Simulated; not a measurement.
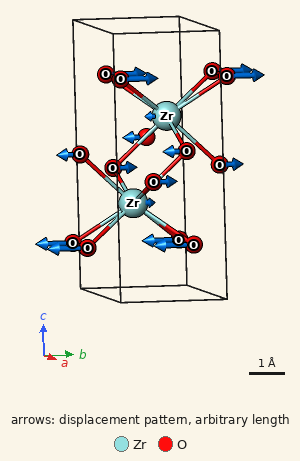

One vibrational mode of crystalline ZrO$_{3}$ (a generated structure) at the zone centre. The blue arrows are the displacements of the atoms (eigenvector over the root of the mass), of arbitrary overall length and sign. The picture is a ball-and-stick view of the cell of the calculation, seen slightly off an axis.

These are results of DFT PBE, scalar-relativistic, plane waves, PAW, not measurements.

Input file:
```yaml
crystal:
  lattice:
    - [4.1157807878, 0.0, 0.0411929009]
    - [0.0, 3.2614877156, 0.0]
    - [-0.8692156911, 0.0, 7.8514959127]
  atoms:
    - { symbol: Zr, position: [0.2783272068, 0.75, 0.647796317] }
    - { symbol: Zr, position: [0.7216727932, 0.25, 0.352203683] }
    - { symbol: O, position: [0.8734257475, 0.75, 0.1999433735] }
    - { symbol: O, position: [0.1265742525, 0.25, 0.8000566265] }
    - { symbol: O, position: [0.2420522278, 0.25, 0.4582092614] }
    - { symbol: O, position: [0.7579477722, 0.75, 0.5417907386] }
    - { symbol: O, position: [0.4882117743, 0.25, 0.8005097998] }
    - { symbol: O, position: [0.5117882257, 0.75, 0.1994902002] }
basis:
  ecutwfc: 420
kpoints:
  mp_grid: { grid: [6, 8, 4] }
hamiltonian:
  xc: pbe
scf:
  occupations: { method: fixed }
output:
  eigenvalues: true
phonons:
  method: dfpt
  dielectric: true
  rigid_motions: translations
  eigenvectors: true
```

Command:
```bash
dft run input.yaml --threads 4 --pin off --max-ram 12288MiB --backend cpu --events-out ev --progress --plain --runs-dir out
```

Frequencies are those without the non-analytic (LO–TO) term.

Give the symmetry, activity and frequency of this mode.

This is the B_g mode at 368 cm⁻¹, optical level 9 of 20, counted from below (close levels taken together), Raman-active by symmetry. All motion is along b; atoms of one kind move against one another, with no net shift of any sublattice; the kinetic energy is shared as O 78 %, Zr 22 %.

The PBE phonon run behind this needed 85 s (wall time) on 4 threads of AMD EPYC 9R45 (Zen 5), with a peak memory of 2 GiB. The host was shared, so the time is rough. The program was a development build.
